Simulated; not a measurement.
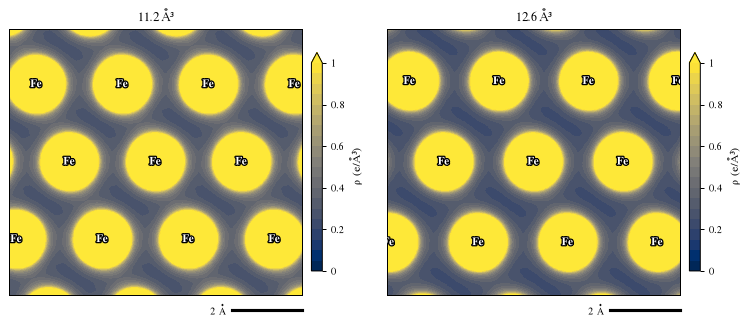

Fe. The valence electron density of cells scaled evenly to different volumes (given per atom above each panel), on the (11̄0) plane of each (indices in the axes of the cell below), at one length scale and on one colour scale.

A generated structure, not necessarily the stable one; spin-polarised.

The calculation used DFT, RPBE, plane waves (420 eV) with PAW, scalar-relativistic.

Core electrons are frozen (PAW), and the valence fields are smoothed inside the atomic spheres.

The largest cell:

```
Fe
1.0
    -3.03032    3.10841    1.24274
     3.10841   -3.03032    1.24274
     1.62072    1.62072   -1.09971
Fe
2
Direct
  0.00212 0.99788 0.00000
  0.74788 0.25212 0.50000
```

| volume (Å³/atom) | Fe–Fe contact in the plane (Å) | ρ at its midpoint (e/Å³) | pressure (GPa) | largest moment (μB) | 
| --- | --- | --- | --- | --- |
| 11.22 | 2.392 | 0.396 | 6.5 | 1.86 | 
| 12.16 | 2.457 | ? | ? | ? | 
| 12.63 | 2.488 | 0.337 | −8.7 | 2.29 | 

Q: What values belong in the row with question marks?

A: Over the known rows ln ρ falls by 1.68 per Å of Fe–Fe distance (the line through the two), which gives 0.355 e/Å³ at 2.457 Å; the calculation gives 0.355 e/Å³. For the pressure, a straight line in volume between the neighbouring rows gives −3.6 GPa; the calculation gives −4.9, lower because pressure rises ever faster on compression. For the largest moment, a straight line in volume between the neighbouring rows gives 2.15 μB; the calculation gives 2.15.

Time and hardware: 3 timed runs behind this (RPBE equation of state; inputs of 2 atoms) took 1.8 to 2.8 min of wall time each, on 2 threads of Arm Neoverse V2. Launch command: `dft run input.yaml --threads 2 --pin off --max-ram 5120MiB --backend cpu --events-out ev --progress --plain --runs-dir out`. The hosts were shared, and the program was a development build.
